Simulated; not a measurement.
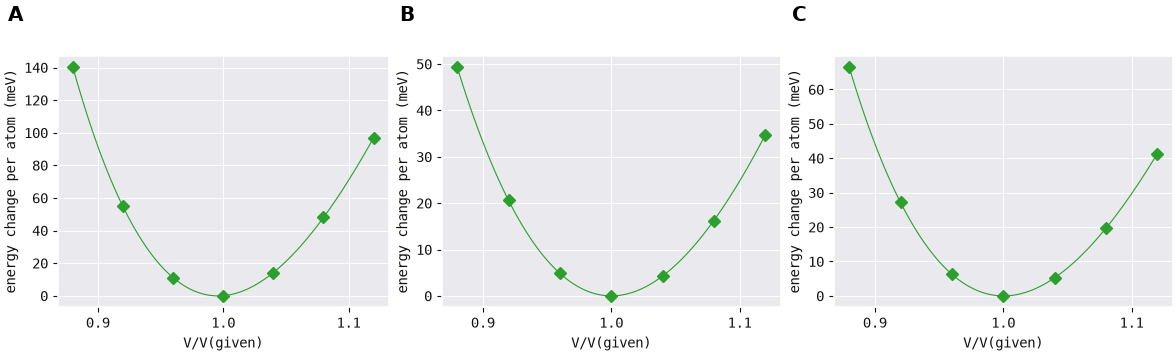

Each panel shows the energy change per atom against V/V(given) for one of these solids: Be, P6/mmm (No. 191), 8.3 Å³/atom; Pb, P6/mmm (No. 191), 33.2 Å³/atom; Rh, Fd-3m (No. 227), 21.4 Å³/atom.

Method: plane-wave DFT, scalar-relativistic PAW made under PBE with cores redone for the functional, no dispersion; the given relaxed cell is scaled uniformly, energy at zero smearing counts from the unscaled cell, pressure at the given Fermi-Dirac smearing is positive in compression. Level: revPBE, no spin polarisation.

Q: Which panel belongs to which solid?

A: A is Rh (energy change per atom from 0 meV to 140 meV, V0 21.27 Å³/atom, B0 120 GPa); B is Be (energy change per atom from 0.00 meV to 49.34 meV, V0 8.257 Å³/atom, B0 111 GPa); C is Pb (energy change per atom from 0.00 meV to 66.50 meV, V0 33.18 Å³/atom, B0 34.7 GPa).

Timing: 21 timed runs behind this (revPBE equation of state; inputs of 2 to 3 atoms) took 0.53 to 4.5 s of wall time each (median 1.4 s), on 2 threads of Arm Neoverse V2 (where recorded). Some hosts were shared, and the program was a development build.
